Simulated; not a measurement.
# What a change does: single-point calculation on SiC

System: SiC (Pm-3m, 2 atoms in the cell).
Method of run 1: DFT PBE, scalar-relativistic, plane waves, PAW, spin-polarised.

The structure was made by a generator, so it may or may not be a known phase. Text and figures count atoms from 1; the logs count them from 0 in places.

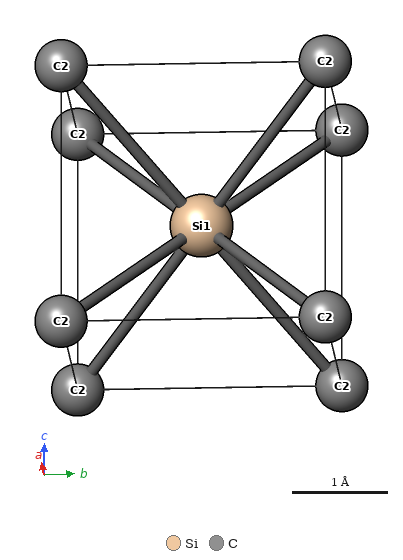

**Figure 1.** The structure (ball-and-stick view of the cell of the calculation, seen at an oblique angle; atoms are numbered from 1 in the order of the input). An atom can appear more than once, as a periodic image. Near neighbours in the periodic cell (some may lie outside the picture): Si has 8 C at 2.41 Å; C has 8 Si at 2.41 Å.

## Input file, run 1
```yaml
crystal:
  lattice:
    - [2.78641804, 0.0, 0.0]
    - [0.0, 2.78641804, 0.0]
    - [0.0, 0.0, 2.78641804]
  atoms:
    - { symbol: Si, position: [0.5, 0.5, 0.5] }
    - { symbol: C, position: [0.0, 0.0, 0.0], spin: 1.0 }
basis:
  ecutwfc: 420
kpoints:
  mp_grid: { grid: [6, 6, 6] }
hamiltonian:
  xc: pbe
scf:
  occupations: { method: gaussian, width: 0.1 }
  lower_state_search: "off"
output:
  forces: true
  stress: true
  eigenvalues: true
  populations: true
magnetization:
  spin_polarized: true
```

Launched with:
```bash
dft run input.yaml --threads 1 --pin off --max-ram 2560MiB --backend cpu --events-out ev --progress --plain --runs-dir out
```

Hardware: 1 thread of Intel Xeon (Sapphire Rapids), 16 GiB of memory available, shared host.

## Output, shortened to warnings, some set-up lines, iterations and results (run 1)
```
WARN: the starting moments were not kept: the SCF closed with an absolute magnetisation of 9.0e-7 μB, where they sum to 1 μB in size (1 site). That is at most 0.1 of that sum. Measured as dr2_m measures the in/out step, that magnetisation stands 3.7e-13 eV from none, at or under the dr2_threshold of 1.0e-7 eV: it is no larger than a step whose dr2_m would equal this threshold. The system may hold …
Basis set: ecut = 420 eV, 437 PW (Γ), exchange–correlation on 40×40×40 points (8 copies of the dense FFT grid, shifted against one another)
Symmetry: 48 space group operations
k-points: 20 of 216
Initial density: superposition of atomic densities (chi_scale 0.1, normalization cell)
[...]
SCF iter   1: F=—  HF=-883.040394 eV  |F-HF|=—  |Δ(HF+E_count)|=         —  Δρ=4.75e-2 (↑2.70e-2 ↓4.75e-2)  dr2=1.68e0  dr2_m=5.95e-2  M=0.483 μB ∫|m|=0.509 μB  β_m=0.30  …
SCF iter   2: F=—  HF=-882.712326 eV  |F-HF|=—  |Δ(HF+E_count)|=   3.28e-1  Δρ=2.61e-2 (↑2.61e-2 ↓1.72e-2)  dr2=5.43e-2  dr2_m=7.76e-2  M=0.352 μB ∫|m|=0.367 μB  β_m=0.30  …
SCF iter   3: F=—  HF=-882.740815 eV  |F-HF|=—  |Δ(HF+E_count)|=   2.85e-2  Δρ=1.88e-2 (↑1.88e-2 ↓1.52e-2)  dr2=2.00e-2  dr2_m=5.06e-2  M=0.308 μB ∫|m|=0.320 μB  β_m=0.30  …
SCF iter   4: F=—  HF=-882.761499 eV  |F-HF|=—  |Δ(HF+E_count)|=   2.07e-2  Δρ=1.28e-2 (↑1.17e-2 ↓1.28e-2)  dr2=4.92e-4  dr2_m=2.97e-2  M=0.287 μB ∫|m|=0.295 μB  β_m=0.30  …
SCF iter   5: F=—  HF=-882.775415 eV  |F-HF|=—  |Δ(HF+E_count)|=   1.39e-2  Δρ=1.03e-2 (↑1.01e-2 ↓1.03e-2)  dr2=6.80e-5  dr2_m=2.06e-2  M=0.259 μB ∫|m|=0.265 μB  β_m=0.30  …
[... 9 lines ...]
SCF iter  15: F=-882.809436 eV  HF=-882.809436 eV  |F-HF|=8.27e-10  |Δ(HF+E_count)|=   2.88e-8  Δρ=4.16e-6 (↑4.16e-6 ↓2.68e-6)  dr2=1.37e-9  dr2_m=2.23e-9  M=-0.000 μB …
SCF iter  16: F=-882.809436 eV  HF=-882.809436 eV  |F-HF|=3.54e-11  |Δ(HF+E_count)|=   6.79e-9  Δρ=1.93e-6 (↑1.93e-6 ↓1.07e-6)  dr2=3.79e-10  dr2_m=4.26e-10  M=-0.000 μB …
SCF iter  17: F=-882.809436 eV  HF=-882.809436 eV  |F-HF|=7.28e-12  |Δ(HF+E_count)|=   1.37e-9  Δρ=6.06e-7 (↑6.06e-7 ↓3.08e-7)  dr2=4.63e-11  dr2_m=3.91e-11  M=-0.000 μB …
SCF iter  18: F=-882.809436 eV  HF=-882.809436 eV  |F-HF|=3.41e-13  |Δ(HF+E_count)|=  1.31e-10  Δρ=1.53e-8 (↑1.53e-8 ↓8.44e-9)  dr2=2.04e-14  dr2_m=2.72e-14  M=-0.000 μB …
SCF 1 converged in 18 iterations: F = -882.809436 eV  dr2 = 2.04e-14
SCF converged after 18 iterations
Magnetization: -0.0000 μB (4.0000 up, 4.0000 down)
Absolute magnetization: 0.0000 μB (∫|ρ↑−ρ↓|, with the PAW one-centre terms)
Spin contamination: 0.0000 ħ² per cell (⟨S²⟩ above its minimum at these occupations)
Per-site moments (μB) at R_I (Å): [(-7.244863922830786e-11, 0.9954073833838383), (-7.374856673353321e-7, 0.9954073833838383)]
Free energy (F): -882.809436 eV
Harris-Foulkes:  -882.809436 eV  (|F-HF|=3.41e-13)
Internal energy: -882.801678 eV  (E = F + TS)
E sigma→0 (E₀):  -882.805557 eV
Entropy (-TS):   -0.007758 eV (-3.879 meV/atom)
Fermi energy:    10.236451 eV
--- Per-component energies (eV) ---
  E_band       = 34.069711
  E_kinetic    = 120.028103
  E_local      = -57.633423  (includes V_loc(G=0)·N_el)
  E_nonlocal   = 51.584762
  E_hartree    = 15.444661
  E_xc         = -101.660125
  E_vxc        = -104.294573  (∫ρ·V_xc dr)
  E_paw        = -609.656495  (= ΣΔE_a)
  E_vpaw       = -6.504490  (= ΣTr[D̂ρ^β])
  E_aug_tail   = 0.000010  (compensation charges beyond the density's cutoff)
  E_ewald      = -300.909171
  E_smearing   = -0.007758  (= −TS)
  E_closure    = 0.000000  (closes the sum)
  Σ components = -882.809436   (vs F -882.809436, Δ=0.00e0)
--- Forces (eV/Å), atoms counted from 1 ---
  atom   1  Si     0.00000000    -0.00000000    -0.00000000
  atom   2  C     -0.00000000     0.00000000    -0.00000000
  max |Σ_I F_I| component: 7.40e-32 eV/Å
--- Stress (GPa, compression-positive) ---
      -19.630787       0.000000       0.000000
       -0.000000     -19.630787       0.000000
        0.000000      -0.000000     -19.630787
  P = ⅓ Tr σ = -19.6308 GPa (-196.308 kbar)
--- Löwdin populations: 2 sites ---
  site symbol       q [e]    m [muB]
     0     Si      3.3168     0.0000
     1      C      4.5700    -0.0000
  spilling = 0.014155 (of n_electrons = 8.000000)
```

For run 2 the input was changed thus:
```diff
-    - [2.78641804, 0.0, 0.0]
-    - [0.0, 2.78641804, 0.0]
-    - [0.0, 0.0, 2.78641804]
+    - [2.637844091, 0.0, 0.0]
+    - [0.0, 2.637844091, 0.0]
+    - [0.0, 0.0, 2.637844091]
```

Predict how the results change.

With the same functional and potentials, run 2 lies 121.8 meV per atom lower. The pressure goes from −19.63 to −0.12 GPa. The volume per atom goes from 10.82 to 9.18 Å³. The SCF takes 15 iterations against 18. The plane waves at Γ go from 437 to 365.

## Output, shortened to warnings, some set-up lines, iterations and results (run 2)
```
WARN: the starting moments were not kept: the SCF closed with an absolute magnetisation of 1.8e-6 μB, where they sum to 1 μB in size (1 site). That is at most 0.1 of that sum. Measured as dr2_m measures the in/out step, that magnetisation stands 1.9e-12 eV from none, at or under the dr2_threshold of 1.0e-7 eV: it is no larger than a step whose dr2_m would equal this threshold. The system may hold …
Basis set: ecut = 420 eV, 365 PW (Γ), exchange–correlation on 36×36×36 points (8 copies of the dense FFT grid, shifted against one another)
Symmetry: 48 space group operations
k-points: 20 of 216
Initial density: superposition of atomic densities (chi_scale 0.1, normalization cell)
[...]
SCF iter   1: F=—  HF=-883.316753 eV  |F-HF|=—  |Δ(HF+E_count)|=         —  Δρ=5.99e-2 (↑3.25e-2 ↓5.99e-2)  dr2=1.85e0  dr2_m=9.64e-2  M=0.367 μB ∫|m|=0.411 μB  β_m=0.30  …
SCF iter   2: F=—  HF=-882.931420 eV  |F-HF|=—  |Δ(HF+E_count)|=   3.85e-1  Δρ=2.50e-2 (↑2.50e-2 ↓2.31e-2)  dr2=4.35e-2  dr2_m=8.20e-2  M=0.282 μB ∫|m|=0.324 μB  β_m=0.30  …
SCF iter   3: F=—  HF=-882.967344 eV  |F-HF|=—  |Δ(HF+E_count)|=   3.59e-2  Δρ=2.17e-2 (↑2.17e-2 ↓1.89e-2)  dr2=1.71e-2  dr2_m=6.25e-2  M=0.203 μB ∫|m|=0.259 μB  β_m=0.30  …
SCF iter   4: F=—  HF=-882.994820 eV  |F-HF|=—  |Δ(HF+E_count)|=   2.75e-2  Δρ=1.61e-2 (↑1.52e-2 ↓1.61e-2)  dr2=4.08e-4  dr2_m=4.11e-2  M=0.158 μB ∫|m|=0.219 μB  β_m=0.30  …
SCF iter   5: F=—  HF=-883.013053 eV  |F-HF|=—  |Δ(HF+E_count)|=   1.82e-2  Δρ=1.30e-2 (↑1.24e-2 ↓1.30e-2)  dr2=1.69e-4  dr2_m=2.73e-2  M=0.128 μB ∫|m|=0.187 μB  β_m=0.30  …
[... 6 lines ...]
SCF iter  12: F=—  HF=-883.052983 eV  |F-HF|=—  |Δ(HF+E_count)|=   4.67e-6  Δρ=4.09e-5 (↑4.09e-5 ↓3.15e-5)  dr2=5.64e-8  dr2_m=2.15e-7  M=0.000 μB ∫|m|=0.001 μB  β_m=0.79  …
SCF iter  13: F=-883.052983 eV  HF=-883.052983 eV  |F-HF|=6.23e-9  |Δ(HF+E_count)|=   2.66e-7  Δρ=6.61e-6 (↑6.61e-6 ↓6.18e-6)  dr2=3.83e-10  dr2_m=6.78e-9  M=0.000 μB …
SCF iter  14: F=-883.052983 eV  HF=-883.052983 eV  |F-HF|=5.12e-11  |Δ(HF+E_count)|=   8.54e-9  Δρ=6.17e-7 (↑6.17e-7 ↓5.07e-7)  dr2=4.47e-12  dr2_m=5.27e-11  M=-0.000 μB …
SCF iter  15: F=-883.052983 eV  HF=-883.052983 eV  |F-HF|=1.82e-12  |Δ(HF+E_count)|=  8.19e-11  Δρ=1.40e-7 (↑1.40e-7 ↓1.24e-7)  dr2=2.99e-13  dr2_m=2.91e-12  M=-0.000 μB …
SCF 1 converged in 15 iterations: F = -883.052983 eV  dr2 = 2.99e-13
SCF converged after 15 iterations
Magnetization: -0.0000 μB (4.0000 up, 4.0000 down)
Absolute magnetization: 0.0000 μB (∫|ρ↑−ρ↓|, with the PAW one-centre terms)
Spin contamination: 0.0000 ħ² per cell (⟨S²⟩ above its minimum at these occupations)
Per-site moments (μB) at R_I (Å): [(5.1897966320616934e-8, 0.9423314975368265), (-1.5512511222550245e-6, 0.9423314975368265)]
Free energy (F): -883.052983 eV
Harris-Foulkes:  -883.052983 eV  (|F-HF|=1.82e-12)
Internal energy: -883.049436 eV  (E = F + TS)
E sigma→0 (E₀):  -883.051210 eV
Entropy (-TS):   -0.003547 eV (-1.773 meV/atom)
Fermi energy:    12.693364 eV
--- Per-component energies (eV) ---
  E_band       = 48.761887
  E_kinetic    = 128.079695
  E_local      = -44.896083  (includes V_loc(G=0)·N_el)
  E_nonlocal   = 51.805236
  E_hartree    = 14.411613
  E_xc         = -104.363864
  E_vxc        = -107.929286  (∫ρ·V_xc dr)
  E_paw        = -610.228461  (= ΣΔE_a)
  E_vpaw       = -7.120907  (= ΣTr[D̂ρ^β])
  E_aug_tail   = 0.000009  (compensation charges beyond the density's cutoff)
  E_ewald      = -317.857582
  E_smearing   = -0.003547  (= −TS)
  E_closure    = 0.000000  (closes the sum)
  Σ components = -883.052983   (vs F -883.052983, Δ=0.00e0)
--- Forces (eV/Å), atoms counted from 1 ---
  atom   1  Si     0.00000000    -0.00000000    -0.00000000
  atom   2  C      0.00000000    -0.00000000    -0.00000000
  max |Σ_I F_I| component: 1.31e-31 eV/Å
--- Stress (GPa, compression-positive) ---
       -0.119116       0.000000       0.000000
        0.000000      -0.119116       0.000000
        0.000000       0.000000      -0.119116
  P = ⅓ Tr σ = -0.1191 GPa (-1.191 kbar)
--- Löwdin populations: 2 sites ---
  site symbol       q [e]    m [muB]
     0     Si      3.2263     0.0000
     1      C      4.6371    -0.0000
  spilling = 0.017074 (of n_electrons = 8.000000)
```

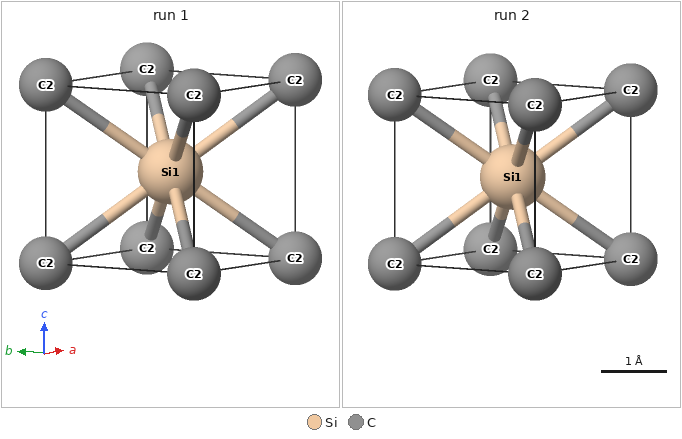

**Figure 2.** The two input geometries at one scale (ball-and-stick view of the cell of the calculation, seen at an oblique angle). The atoms keep their places relative to the cell (all moves are under 0.005 Å). Cell: a = b = c 2.786 → 2.638 Å (−5.3 %). Volume −15.2 %. Among the contacts that change: Si1–C2 2.413 → 2.284 Å.

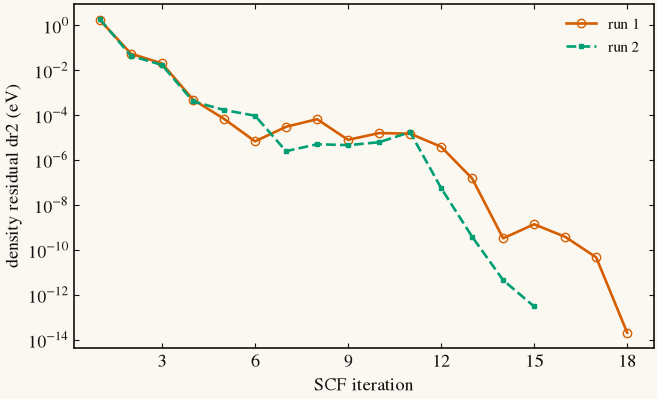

**Figure 3.** Convergence of the two runs: density residual dr2 against the SCF iteration. Run 1 takes 18 iterations in all, and run 2 takes 15.

## The two runs side by side

```tsv
quantity	run 1	run 2
outcome	converged	converged
free energy per atom (eV)	−441.4047	−441.5265
energy per atom, smearing taken to zero (eV)	−441.4028	−441.5256
gap on the mesh (eV)	0.00	0.00
net moment of the cell (μB)	0.00	0.00
absolute moment of the cell (μB)	0.00	0.00
pressure (GPa)	−19.63	−0.12
volume per atom (Å³)	10.82	9.18
largest force (eV/Å)	0.000	0.000
SCF iterations	18	15
irreducible k-points	20	20
plane waves at Γ	437	365
wall time (shared host)	1.9 s	1.9 s
```

For both runs: Warnings: starting moments were lost or changed. For run 1: The cell is under a tension of 19.6 GPa at this level, so it is not at its volume of zero pressure.
